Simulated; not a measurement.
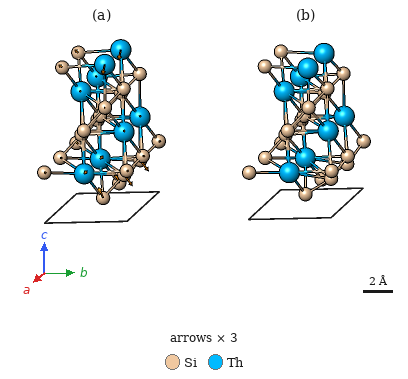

The structure of a slab of composition ThSi2 (cut from the P6/mmm phase) before (left) and after (right) a relaxation, at one scale. The orange arrows give the displacements, 3 times their true length.

Style: ball-and-stick. Shown: the 2 × 1 repeat of the cell, outlined in the plane, without the vacuum, slightly off an axis.

The slab is the (1 0 1) face of ThSi2.

These are results of an electronic-structure code, DFT PBE, scalar-relativistic, plane waves, PAW, not measurements. Set-up: plane-wave cutoff 420 eV; k-point mesh 9 × 7 × 1; occupations gaussian; smearing width 0.1 eV; no spin polarisation; dipole correction; atoms relaxed in a fixed cell; force threshold 0.02 eV/Å; at most 60 steps.

Summarise the run.

Answer. A Si atom moves most relative to the layer's centre: 0.34 Å at 39° to the normal (−c side). Largest moves by element: Si 0.34 Å, Th 0.28 Å. The cell stays as it was. Some distances before and after: Si–Th 3.164 → 3.495 Å, Si–Th 3.164 → 2.894 Å, Si–Th 3.164 → 2.973 Å, Si–Th 3.164 → 3.332 Å. Among the angles between lasting bonds that change: Si–Si–Th 67.9° → 77.0°, Si–Si–Th 138.9° → 130.1°, Si–Th–Si 82.2° → 89.0°. Over 7 geometry steps the energy falls by 0.484 eV per cell of the calculation. Largest force component: 1.8 eV/Å at the start, 0.012 eV/Å at the end. Cost: 10 min on 2 threads of Arm Neoverse V1, on a shared host, peak memory 1.2 GiB.
